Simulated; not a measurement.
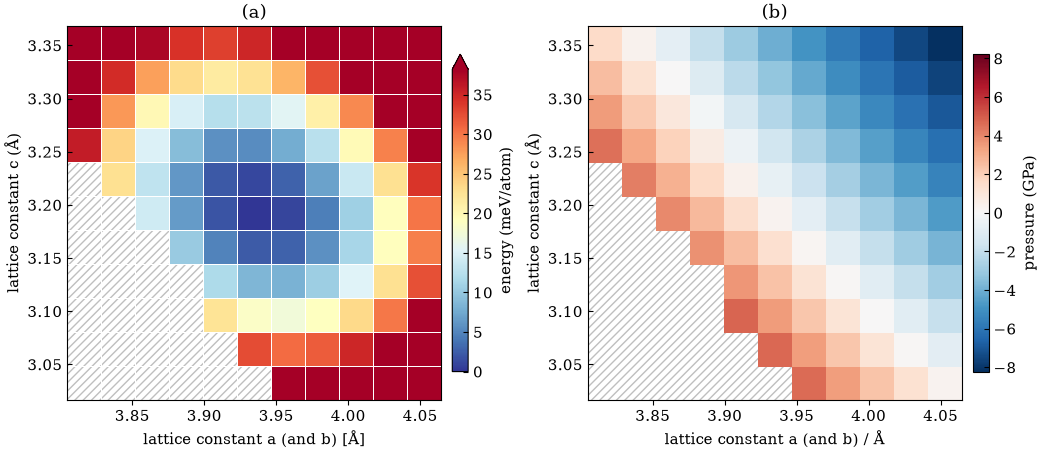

Pa (I4/mmm, No. 139; 1 atom in the cell). 
- The energy is mapped over the lattice constants a and c of the conventional cell.
- The first coordinate is: lattice constant a (and b); the second: lattice constant c.
- Nothing is relaxed (symmetry fixes all fractional coordinates).
- Grid: 11 × 11 points. At 25 points there is no value.
- Energies are in meV/atom, from the lowest grid point.
- Open f shells are treated without U or spin-orbit coupling.
- All numbers below come from DFT PBE, scalar-relativistic, plane waves, PAW. Settings: cutoff 420 eV, k-mesh 18×18×18, gaussian smearing 0.15 eV, no spin polarisation.

Panel (a) is the energy; panel (b) is the computed pressure, in GPa.

In the figure: one coloured cell a grid point, one colour for all values above the top of the scale, hatched blanks where no value was computed.

How does the pressure vary over the map, and what is it at the lowest grid point?

Answer. It runs from −8.2 GPa at lattice constant a (and b) = 4.053 Å, lattice constant c = 3.352 Å to 4.8 GPa at lattice constant a (and b) = 3.911 Å, lattice constant c = 3.097 Å. At the lowest grid point, lattice constant a (and b) = 3.935 Å, lattice constant c = 3.193 Å, it is 0.3 GPa.

A run of the calculation behind this needed 3.4 min (wall time) on 2 threads of Intel Xeon Platinum 8488C (Sapphire Rapids). Command: `dft run input.yaml --threads 2 --pin off --max-ram 5120MiB --backend cpu --events-out ev --progress --plain --runs-dir out`. The host was shared with other jobs. The program was a development build.
